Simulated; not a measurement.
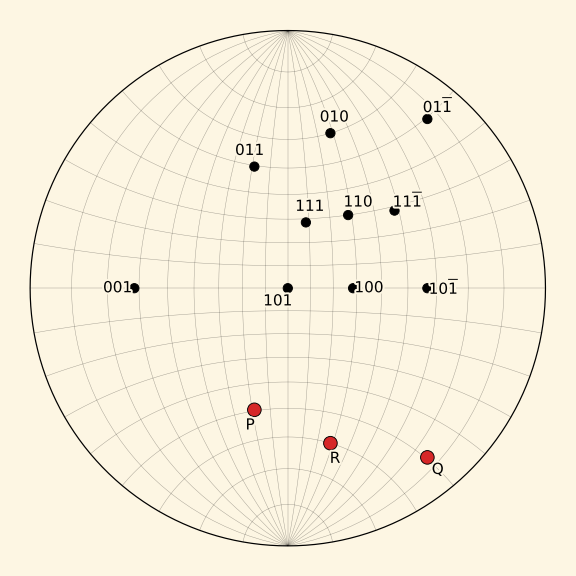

Stereographic projection of plane normals (upper hemisphere) centred on (1 0 1). Crystal: Al, the end point of a relaxation at fixed volume with DFT HSE06, scalar-relativistic, plane waves, PAW; the starting structure was generated, so it need not be a known form of this composition. The drawing is computed from the coordinates (standard cell, symmetry found to 0.002 Å).

a = 2.874 Å, b = 2.874 Å, c = 4.595 Å, α = 90.00°, β = 90.00°, γ = 120.00°.

Index the poles marked P, Q, R.

P is (1 −1 1), in four indices (1 −1 0 1), 52.2° from the centre; Q is (1 −1 −1), in four indices (1 −1 0 −1), 80.8° from the centre; R is (1 −1 0), in four indices (1 −1 0 0), 63.9° from the centre.

What is the angle between the normals of (0 0 1) and (0 1 1), and what are their d_hkl = 1/|g|?

61.6°; d = 4.595 Å and 2.188 Å.

Time and hardware: the HSE06 fixed-volume relaxation behind this (2 atoms in its input) needed 24 s on 4 threads (processor not recorded). The program was a development build.
